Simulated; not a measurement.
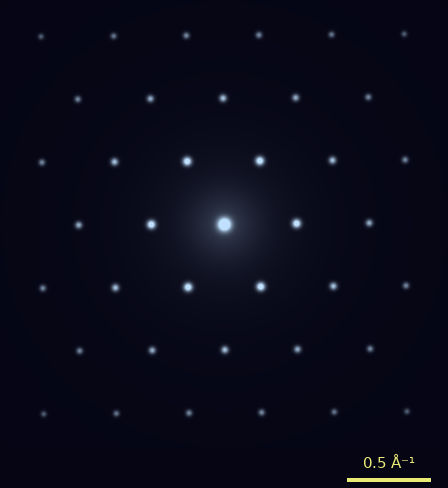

The pattern is a kinematic simulation for 200 kV electrons (no multiple scattering; isotropic B = 0.5 Å²).

Candidate phases (model or computed cells):
A. Te, space group Fd-3m (No. 227), a = 7.375 Å
B. Ni, space group Fd-3m (No. 227), a = 5.007 Å
C. Be, space group Im-3m (No. 229), a = 2.462 Å
D. Te, space group Pm-3m (No. 221), a = 3.23 Å

Which candidate gives this pattern, and along which zone?

Answer. Candidate D (Te), along [111] or an equivalent direction. The spots form a hexagonal net with both shortest vectors at d = 2.28 Å, 60.0° apart. They index as -1 1 0 and -1 0 1; no zone of the other candidates with indices up to 3 has this net.

Cost: 4 timed runs behind this needed 1.2 to 11 s of wall time each, on 2 threads of various Arm Neoverse and Intel Xeon processors. The hosts were shared, and the program was a development build.
